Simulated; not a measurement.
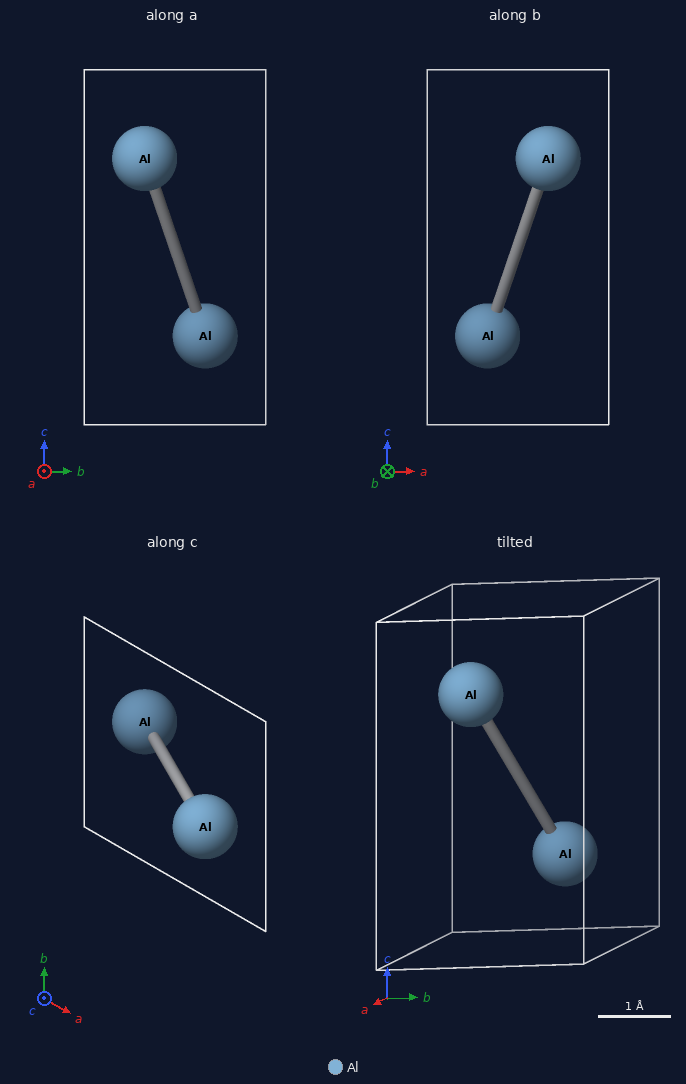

The image is a ball-and-stick drawing of a crystal, viewed along the a axis, along the b axis, along the c axis and slightly off an axis. The edges of the conventional unit cell are marked.

Lattice parameters: a = 2.926 Å, b = 2.926 Å, c = 4.949 Å, α = 90.00°, β = 90.00°, γ = 120.00°.

Question: From the views, write a table of Wyckoff sites.

Answer: Space group P6_3/mmc (No. 194).
| atom | site | x | y | z |
| --- | --- | --- | --- | --- |
| Al | 2c | 0.3333 | 0.6667 | 0.2500 |

Starting structure: a structure type filled with this element by a generator (whether the element takes this form wasn't checked). Earlier steps of the study may have refined or changed the cell and positions. It went into a calculation with the program.

Run time: the BLYP equation of state behind this (2 atoms in its input) took 0.89 s (wall time) on 2 threads of Intel Xeon Platinum 8259CL (Skylake/Cascade Lake). The host was shared with other jobs. The program was a development build.
